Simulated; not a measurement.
Geometry relaxation, with input and output: InSb (part 2 of 2)

InSb (2 atoms in the cell); DFT, PBE, PAW with the program's default frozen-core files, scalar-relativistic, no spin polarisation; cutoff 420 eV, 11×11×11 k-mesh, Fermi–Dirac smearing of 0.1 eV. The structure was built on a prototype by a generator; it need not be a known phase. Its volume is 1.09 times that of the source entry. It belongs to a series of runs on one base structure; here: zincblende relaxed under pressure, PAW files.

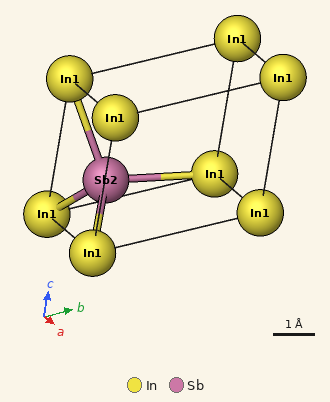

*The geometry at step 3 of the log (ball-and-stick view of the cell of the calculation, seen slightly off an axis; atoms are numbered from 1 in the order of the input).*

```
basis re-selected at this cell: Δ(F+E_penalty+E_count) = -7.104e-4 eV, ΔP = -0.008 GPa vs the last step (what re-selecting the basis moved, of the pressure what is left beyond the Pulay correction that the steps carried, after the strain that the cell walked since its last selection, with what the two solves' SCF thresholds leave and, on support functions, any second-order correction that the steps lacked; it is no measure of the basis error at this ecutwfc). The dense FFT grid was sized anew with the basis: this SCF ran on 32×32×32 points, the steps before it on 30×30×30, so part of this shift can come from that change (see relax.cell in the input reference). This SCF's stress stands 1.82e-2 GPa from its target on what of the cell is left free (relax.cell.stress_tol is 3.00e-2 GPa) and its largest allowed force component is 4.39e-17 eV/Å (relax.f_tol is 5.00e-3 eV/Å): within both
SCF converged after 6 iterations
Free energy (F): -12082.515369 eV
Harris-Foulkes:  -12082.515369 eV  (|F-HF|=3.64e-12)
Internal energy: -12082.514204 eV  (E = F + TS)
E sigma→0 (E₀):  -12082.514786 eV
Entropy (-TS):   -0.001165 eV (-0.583 meV/atom)
Fermi energy:    7.839279 eV
--- Per-component energies (eV) ---
  E_band       = -255.138042
  E_kinetic    = 451.490122
  E_local      = -3178.437594  (includes V_loc(G=0)·N_el)
  E_nonlocal   = 730.099807
  E_hartree    = 1369.005735
  E_xc         = -354.059346
  E_vxc        = -196.029386  (∫ρ·V_xc dr)
  E_paw        = -8731.579191  (= ΣΔE_a)
  E_vpaw       = -800.272475  (= ΣTr[D̂ρ^β])
  E_aug_tail   = 0.000024  (compensation charges beyond the density's cutoff)
  E_ewald      = -2369.033761
  E_smearing   = -0.001165  (= −TS)
  E_closure    = -0.000000  (closes the sum)
  Σ components = -12082.515369   (vs F -12082.515369, Δ=0.00e0)
--- Forces (eV/Å), atoms counted from 1 ---
  atom   1  In     0.00000000    -0.00000000    -0.00000000
  atom   2  Sb    -0.00000000     0.00000000     0.00000000
  max |Σ_I F_I| component: 1.85e-17 eV/Å
--- Stress (GPa, compression-positive) ---
        4.081843       0.000000      -0.000000
        0.000000       4.081843       0.000000
       -0.000000       0.000000       4.081843
  P = ⅓ Tr σ = 4.0818 GPa (40.818 kbar)
--- Band table (eV; the first three rows and the last of 56) ---
  k-point 0: bands = ["-20.9835", "-20.9835", "-20.9835", "-20.9656", "-20.9656", "-7.0191", "-7.0191", "-7.0191", "-6.9291", "-6.9291", "-3.2188", "7.5265", "7.6162", "7.6162", "7.6162", "10.5865", "10.5865", "10.5865"]
  k-point 1: bands = ["-20.9835", "-20.9834", "-20.9834", "-20.9656", "-20.9656", "-7.0234", "-7.0172", "-7.0172", "-6.9293", "-6.9293", "-3.1414", "6.2840", "7.4949", "7.4949", "8.4658", "10.7546", "10.7546", "10.7658"]
  k-point 2: bands = ["-20.9835", "-20.9832", "-20.9832", "-20.9655", "-20.9655", "-7.0347", "-7.0122", "-7.0122", "-6.9297", "-6.9297", "-2.9160", "4.9329", "7.2219", "7.2219", "8.6418", "11.1122", "11.1122", "11.5533"]
  k-point 55: bands = ["-20.9835", "-20.9829", "-20.9812", "-20.9655", "-20.9643", "-7.0930", "-6.9856", "-6.9752", "-6.9391", "-6.9284", "-1.1718", "1.7787", "4.5443", "5.0554", "10.7047", "11.6771", "12.2177", "12.8149"]
--- Relaxed structure (4 steps of the walk, 3 accepted, 1 SCFs on fresh bases) ---
  F+E_penalty+E_count = -12082.51536872 eV   max|allowed force component| = 4.395e-17 eV/Å   (the final SCF, on the basis selected at the relaxed cell)
  cell:  # Å, volume = 66.7885 Å³
    - [-1.4458118143341237e-33, 3.2202574602851404, 3.2202574602851404]
    - [3.2202574602851404, 4.796018925962975e-33, 3.2202574602851404]
    - [3.2202574602851404, 3.2202574602851404, 4.509404249112596e-33]
  atoms:
    - { symbol: In, position: [-1.178718364808636e-33, 1.1432109799623294e-33, 1.5350603341590681e-33] }
    - { symbol: Sb, position: [0.24999999999999997, 0.24999999999999997, 0.24999999999999997] }
```

**File v_z.tsv**
```
# z_ang	v_es[eV]	v_tot[eV]
# format = dft-planar-average/11
# xc	pbe
# density_cutoff_ev	1680
# datasets	In=:simpson_from_first_knot:soft	Sb=:simpson_from_first_knot:soft
# lattice	-0.000000000	3.220257460	3.220257460
# lattice	3.220257460	0.000000000	3.220257460
# lattice	3.220257460	3.220257460	0.000000000
# sites	2
# site	49	0.000000000	0.000000000	-0.000000000
# site	51	1.610128730	1.610128730	1.610128730
0.000000	5.800309e-1	-1.051800e1
0.142317	-1.538847e-1	-1.152952e1
0.284633	-6.739314e-1	-1.222641e1
0.426950	-8.798119e-1	-1.251455e1
0.569266	-7.336926e-1	-1.234724e1
0.711583	-2.659905e-1	-1.175046e1
0.853900	4.434753e-1	-1.082007e1
0.996216	1.276853e0	-9.712547e0
1.138533	2.096114e0	-8.590268e0
1.280850	2.802620e0	-7.535183e0
1.423166	3.432284e0	-6.493231e0
1.565483	4.086526e0	-5.361822e0
1.707799	4.815064e0	-4.098962e0
1.850116	5.643849e0	-2.705318e0
1.992433	6.571855e0	-1.226422e0
2.134749	7.555616e0	2.512249e-1
2.277066	8.498303e0	1.614766e0
2.419383	9.278351e0	2.741448e0
2.561699	9.811823e0	3.541761e0
2.704016	1.010187e1	4.022114e0
2.846332	1.019452e1	4.218589e0
2.988649	1.011312e1	4.147305e0
3.130966	9.860111e0	3.842338e0
3.273282	9.418354e0	3.270721e0
3.415599	8.715287e0	2.281175e0
3.557915	7.734283e0	8.266561e-1
3.700232	6.579486e0	-9.567330e-1
3.842549	5.380130e0	-2.874382e0
3.984865	4.234040e0	-4.744135e0
4.127182	3.196945e0	-6.449684e0
4.269499	2.273052e0	-7.956224e0
4.411815	1.409692e0	-9.304381e0
```

**Trajectory as extended XYZ (Å, eV, eV/Å), 5 frames, from step=1 to step=5**
```
2
Lattice="0.0000 3.1640 3.1640 3.1640 0.0000 3.1640 3.1640 3.1640 0.0000" Properties=species:S:1:pos:R:3:forces:R:3 step=1 energy=-12082.39406 pressure_GPa=7.37
In    0.0000    0.0000    0.0000    0.0000   0.0000   0.0000
Sb    1.5820    1.5820    1.5820    0.0000   0.0000   0.0000
2
Lattice="0.0000 3.2837 3.2837 3.2837 0.0000 3.2837 3.2837 3.2837 0.0000" Properties=species:S:1:pos:R:3:forces:R:3 step=2 energy=-12082.57883 pressure_GPa=1.24 accepted=F
In    0.0000    0.0000    0.0000    0.0000   0.0000   0.0000
Sb    1.6419    1.6419    1.6419    0.0000   0.0000   0.0000
2
Lattice="0.0000 3.2224 3.2224 3.2224 0.0000 3.2224 3.2224 3.2224 0.0000" Properties=species:S:1:pos:R:3:forces:R:3 step=3 energy=-12082.51793 pressure_GPa=3.98
In    0.0000    0.0000    0.0000    0.0000   0.0000   0.0000
Sb    1.6112    1.6112    1.6112    0.0000   0.0000   0.0000
2
Lattice="0.0000 3.2203 3.2203 3.2203 0.0000 3.2203 3.2203 3.2203 0.0000" Properties=species:S:1:pos:R:3:forces:R:3 step=4 energy=-12082.51466 pressure_GPa=4.09
In    0.0000    0.0000    0.0000    0.0000   0.0000   0.0000
Sb    1.6101    1.6101    1.6101    0.0000   0.0000   0.0000
2
Lattice="0.0000 3.2203 3.2203 3.2203 0.0000 3.2203 3.2203 3.2203 0.0000" Properties=species:S:1:pos:R:3:forces:R:3 step=5 energy=-12082.51537 pressure_GPa=4.08
In    0.0000    0.0000    0.0000    0.0000   0.0000   0.0000
Sb    1.6101    1.6101    1.6101    0.0000   0.0000   0.0000
```

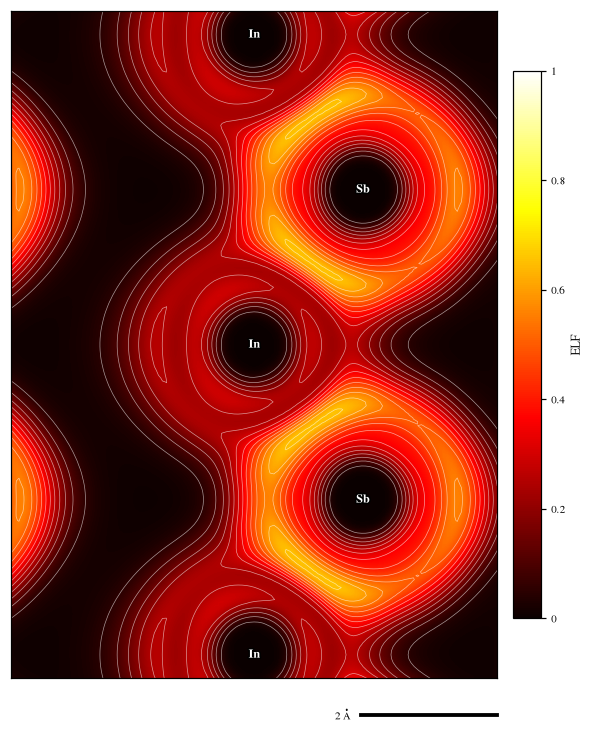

*Electron localisation function on the (011) plane of the conventional cell.*

In–Sb (2.79 Å): the ELF peaks at about 0.65 between the atoms. The fields are those of the smooth PAW valence density.

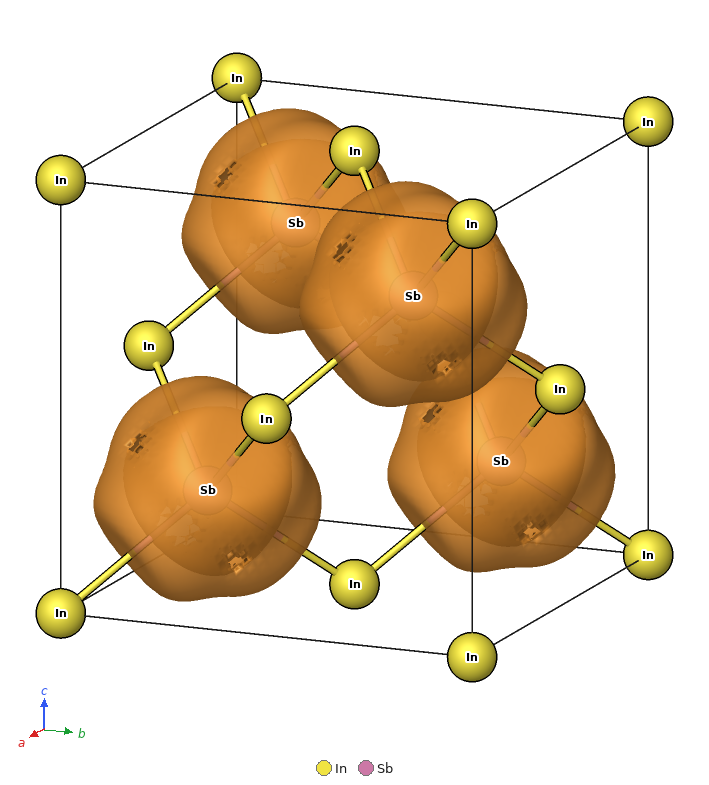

*Isosurface of the electron localisation function at 0.5 (orange), seen slightly off an axis. Core shells and regions of very low density are left out. Sticks mark near contacts. The outline is the cell set on symmetry axes.*

Profiles from the grid: In–Sb (2.79 Å): the ELF peaks at about 0.65 between the atoms.

The run was set up as follows.

**The input**
```yaml
crystal:
  lattice:
    - [0.0, 3.1640154269, 3.1640154269]
    - [3.1640154269, 0.0, 3.1640154269]
    - [3.1640154269, 3.1640154269, 0.0]
  atoms:
    - { symbol: In, position: [0.0, 0.0, 0.0] }
    - { symbol: Sb, position: [0.25, 0.25, 0.25] }
kpoints:
  mp_grid: { grid: [11, 11, 11] }
scf:
  occupations: { method: fermi_dirac, width: 0.1 }
hamiltonian:
  xc: pbe
  pseudopotentials: { kind: paw }
output:
  forces: true
  stress: true
  eigenvalues: true
  write_density: true
  write_potential: true
  elf: true
  volumetric_format: npy
relax:
  f_tol: 0.005
  max_steps: 40
  cell: { p_target: 4.1, stress_tol: 0.03 }
```

Run as:
```bash
dft run input.yaml --threads 1 --pin off --max-ram 3584MiB --backend cpu --events-out ev --progress --plain --runs-dir out
```

**Summary**

| quantity | value |
| --- | --- |
| outcome | converged |
| space group (tolerance 0.01 Å) | F-43m (216) |
| electrons treated | 28 |
| free energy | −12082.5154 eV |
| Fermi energy | 7.839 eV |
| pressure | 4.08 GPa |
| final volume | 66.79 Å³ |
| largest force (length of the vector) at the end | under 0.001 eV/Å |
| final cell | a = 4.554 Å, b = 4.554 Å, c = 4.554 Å, α = 60.00°, β = 60.00°, γ = 60.00° |
| hardware | 1 thread of Intel Xeon (Sapphire Rapids), 64 GiB of memory available, shared host |
| wall time | 50 s |
| peak memory | 0.45 GiB |
